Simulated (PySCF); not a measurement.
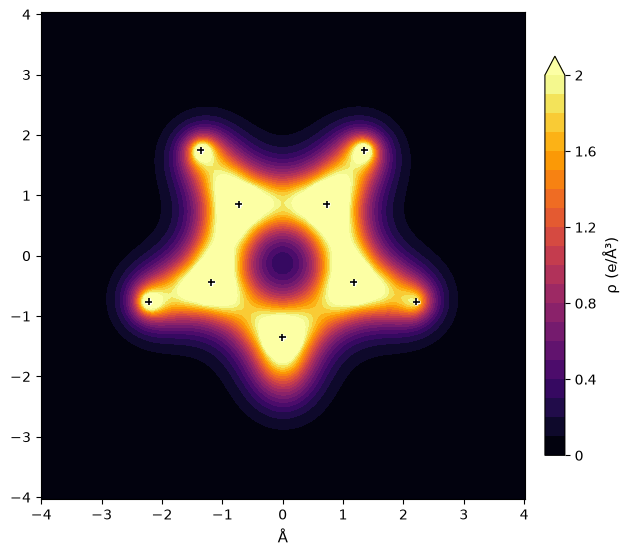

The electron density on a plane through atoms (crosses mark nuclei in the plane).

Method: PySCF 2.14.0, density-fitted response routines, DFT single point, gas phase, functional B3LYP.

Candidates:
A. CHNO (SMILES N=C=O)
B. C5H6···Ga (SMILES C1=CCC=C1.[Ga+]) (charge +1)
C. H4NP (SMILES [NH][PH3+]) (charge +1, doublet)

Which system is this?

Answer. Candidate B: C5H6···Ga on the plane of atoms C1, C2 and H7, which holds C and H. C–C (1.37 Å): ρ at the midpoint is about 2.2 e/Å³. C–H (1.09 Å): ρ is about 2.1 e/Å³ halfway.

Cost: 3 timed runs behind this (inputs of 4 to 12 atoms) needed 1.9 to 20 s of wall time each, on one thread of various Arm Neoverse and Intel Xeon processors. The hosts were shared with other jobs.
